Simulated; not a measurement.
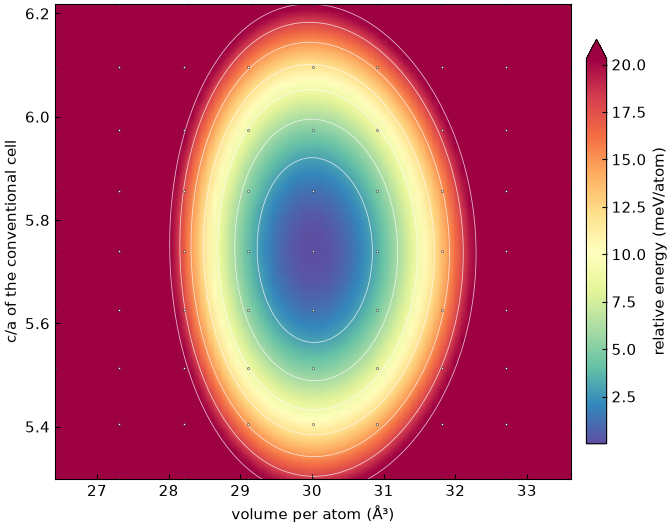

RbLuSe₂ (R-3m, No. 166; 4 atoms in the cell). The energy is mapped over volume and the cell's shape. Coordinates scanned: (1) volume per atom; (2) c/a of the conventional cell. Nothing is relaxed (fractional coordinates fixed). Grid: 9 × 9 points. Points are written as (first, second). Energies: meV/atom, counted from the lowest grid point. All numbers below come from DFT PBE, scalar-relativistic, plane waves, PAW. Settings: cutoff 420 eV, k-mesh 9×9×9, gaussian smearing 0.05 eV, no spin polarisation.

The picture shows a smooth colour map with a few white contour lines, dots at the grid points, one colour for all values above the top of the scale. Between grid points the surface is interpolated.

**Where is the minimum, and how stiff is the well along each coordinate?**

The interpolated minimum is at volume per atom ≈ 30.01 Å³, c/a of the conventional cell ≈ 5.740. The curvatures there are about 0.037 eV/(Å³)² and 0.75 eV, with a cross term of about 0 eV/Å³ (per cell of 4 atoms). Round the minimum the two coordinates are nearly uncoupled.

Timing: the run behind this (4 atoms in its input) needed 9.7 min on 4 threads of Intel Xeon Platinum 8259CL (Skylake/Cascade Lake). The command was `dft run input.yaml --threads 4 --pin off --max-ram 10240MiB --backend cpu --events-out ev --progress --plain --runs-dir out`. The host was shared, and the program was a development build.
